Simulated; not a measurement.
Here is a crystal structure:

```
O Cu Te Ba
1.0
     5.52413   -5.55626    0.01595
     5.52095    5.55307    0.00079
     0.01294   -0.01172    8.52249
O Cu Te Ba
24 4 4 8
Direct
  0.98123 0.24077 0.00858
  0.00923 0.00105 0.21545
  0.24406 0.00324 0.00269
  0.48123 0.24077 0.50858
  0.50923 0.00105 0.71545
  0.49984 0.24555 0.00397
  0.74406 0.00324 0.50269
  0.48123 0.74077 0.00858
  0.50923 0.50105 0.21545
  0.74406 0.50324 0.00269
  0.99984 0.24555 0.50397
  0.98123 0.74077 0.50858
  0.99984 0.74555 0.00397
  0.74361 0.49402 0.49732
  0.00923 0.50105 0.71545
  0.24406 0.50324 0.50269
  0.00536 0.49582 0.27912
  0.49984 0.74555 0.50397
  0.24361 0.49402 0.99732
  0.50536 0.49582 0.77912
  0.24361 0.99402 0.49732
  0.50536 0.99582 0.27912
  0.74361 0.99402 0.99732
  0.00536 0.99582 0.77912
  0.50000 0.00000 0.00000
  0.00000 0.00000 0.50000
  0.00000 0.50000 0.00000
  0.50000 0.50000 0.50000
  0.50631 0.49635 0.01233
  0.00631 0.49635 0.51233
  0.00631 0.99635 0.01233
  0.50631 0.99635 0.51233
  0.24385 0.24564 0.24339
  0.75551 0.26040 0.25171
  0.74385 0.24564 0.74339
  0.74385 0.74564 0.24339
  0.25551 0.26040 0.75171
  0.25551 0.76040 0.25171
  0.24385 0.74564 0.74339
  0.75551 0.76040 0.75171
```

**Say what kind of structure these coordinates give.**

The structure is one of Ba2CuTeO6. The space group is P1: only translations remain. It is a distorted form of a face-centred cubic structure, space group Fm-3m (No. 225) within 0.60 Å: double perovskite (elpasolite, K₂NaAlF₆ type). It has 40 atoms to the cell (8 Ba, 4 Cu, 4 Te, 24 O).

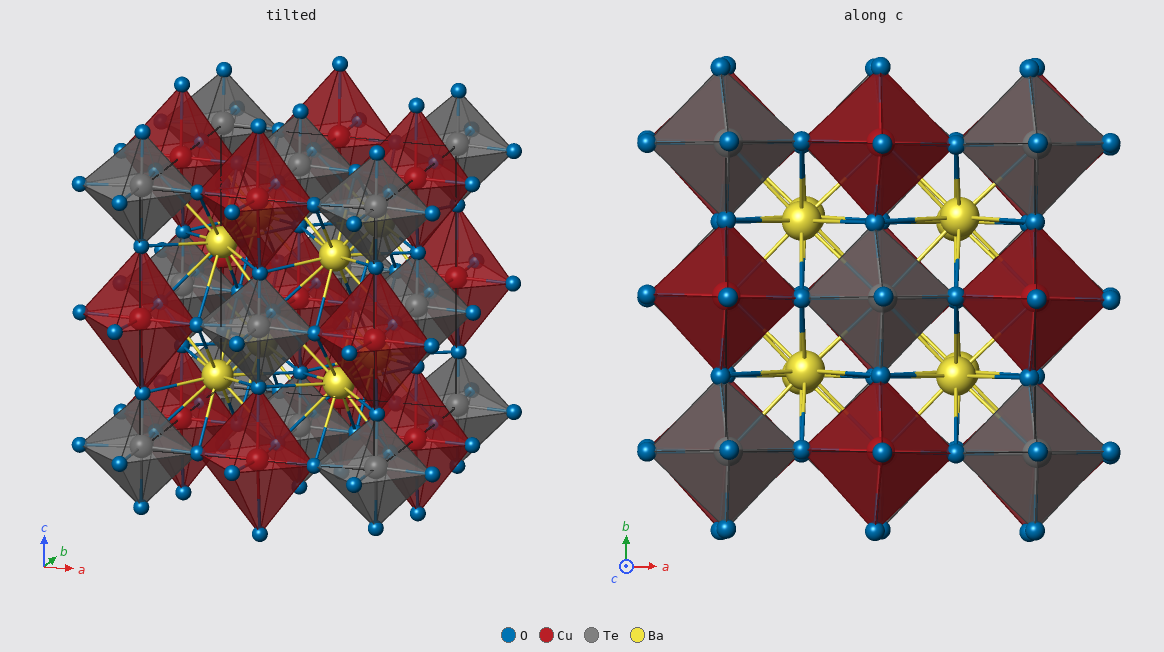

A polyhedral rendering, viewed slightly off an axis and along the c axis. The edges of the drawn cell (a repeat of the simulation cell) are marked. Some neighbours outside the box are added.

The picture shows a known structure type with the cell strained and the atoms shaken on purpose; the geometry isn't optimised. It went into a calculation with the program.

At this level of theory the cell isn't at rest (compressed, at 14 GPa and force components up to 7.9 eV/Å), so its distances can differ from those at equilibrium, the more so the softer the solid.

Cost: the run behind this (10 atoms in its input) took 42 s of wall time on 2 threads (processor not recorded). The program was a development build.
